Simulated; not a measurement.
System: ZrO, space group Fm-3m (No. 225) (one of a set of cubic test structures, which need not be the stable phase).

Calculation (development build): equation of state of a cubic crystal from periodic Kohn-Sham density functional theory without spin, third-order Birch-Murnaghan fit to the free energies; pressure corrected for the finite basis. Level: r2SCAN.

- structure type: rock salt
- atoms in cell: 2
- space group number: 225
- lattice centring: face-centred primitive
- k mesh: 13×13×13
- occupation method: Fermi–Dirac
- occupation width: 0.1 eV
- wave cutoff: 500 eV
- datasets: soft-1 PAW
- density tolerance: 1e−07 eV
- bands: 13
- density cutoff ratio: 4
- search for lower states: default

Describe the result: the energy above the lowest point and pressure against volume. The volume takes the values 11.17, 11.53, 11.90, 12.26, 12.63 Å³/atom.

A third-order Birch–Murnaghan fit gives V0 = 11.99 Å³/atom, B0 = 215 GPa and B′ = 4.6. The energy above the lowest point is 42.1 meV/atom at volume 11.17 Å³/atom and 20.4 meV/atom at 12.63 Å³/atom; the lowest computed point is at volume 11.90 Å³/atom (0.0 meV/atom). The pressure falls from 17.9 GPa at volume 11.17 Å³/atom to −9.9 GPa at 12.63 Å³/atom, and changes sign near 11.99 Å³/atom.

```tsv
volume (Å³/atom)	energy above the lowest point (meV/atom)	pressure (GPa)
11.17	42.1	17.9
11.53	11.8	9.0
11.90	0.0	1.6
12.26	3.7	-4.7
12.63	20.4	-9.9
```

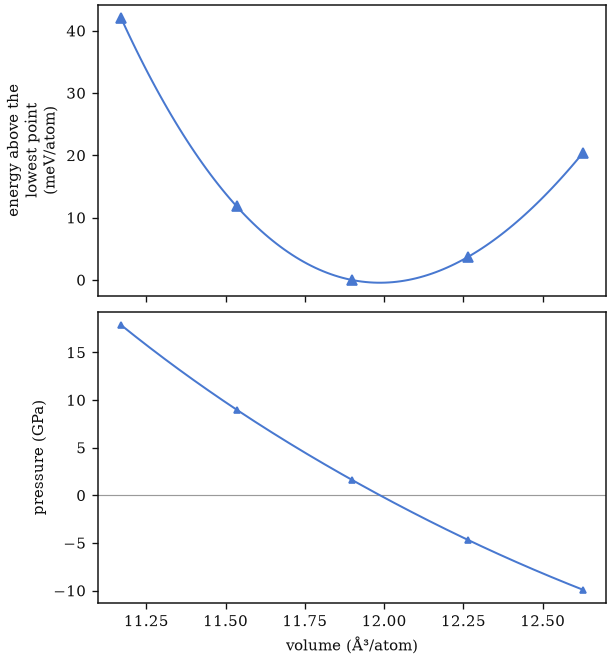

Note: cubic model structure, not the ambient form.
